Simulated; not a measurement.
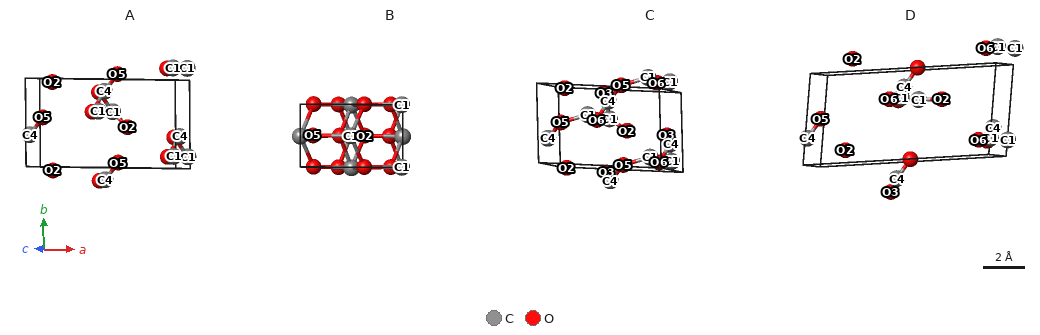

4 geometries from one relaxation of solid CO2 (built on the CaF2-225 type type), in shuffled order. A ball-and-stick model of the larger cell on standard axes (2 times the calculation's cell), seen along the c axis.

Case: shaken.

Theory: DFT, PBEsol, plane waves, PAW. (plane-wave cutoff 420 eV; k-point mesh 6 × 6 × 6; occupations fermi dirac; smearing width 0.05 eV; no spin polarisation; cell and atoms relaxed; force threshold 0.01 eV/Å; at most 120 steps)

Q: Put them in the order of the run, from the start to the converged end.

A: B, C, A, D. They are steps 0, 11, 32, 77, at +3294 meV per atom, +884 meV per atom, +85.6 meV per atom relative to the last. O3 moves most relative to the cell: 1.53 Å roughly along [0 −3 1]. By element the largest moves are O 1.53 Å, C 0.98 Å. Cell: a 5.408 → 9.526 Å (+76.1 %), b 3.115 → 4.563 Å (+46.5 %), c 5.356 → 4.403 Å (−17.8 %), α 90.1° → 89.1°, β 110.0° → 115.2°, γ 90.2° → 82.5°. Volume +101.9 %. Among the contacts that change: C1–O3 1.890 → 4.871 Å, O2–C4 1.964 → 4.894 Å, C4–O6 1.956 → 4.513 Å, C1–O5 1.865 → 4.231 Å. The space group stays P1 (No. 1). After 62 accepted moves (77 points after the start) the energy has fallen by 3294 meV per atom. Largest force component: 0.71 eV/Å at the start, 0.0046 eV/Å at the end. The pressure goes from 4.98 to 0.00 GPa. The line search rejected the trial steps at points 28, 35, 39, 43 of the run, counted from 0. The SCF was repeated 11 times at an unchanged geometry on a basis and grid sized afresh for the cell, which shifted the energy by 259 meV per atom at most.

The PBEsol relaxation behind this (6 atoms in its input) took 10 min on 2 threads of Arm Neoverse V2, with a peak memory of 0.53 GiB. Command: `dft run input.yaml --threads 2 --pin off --max-ram 2211MiB --backend cpu --events-out ev --progress --plain --runs-dir out`. The host was shared with other jobs. The program was a development build.
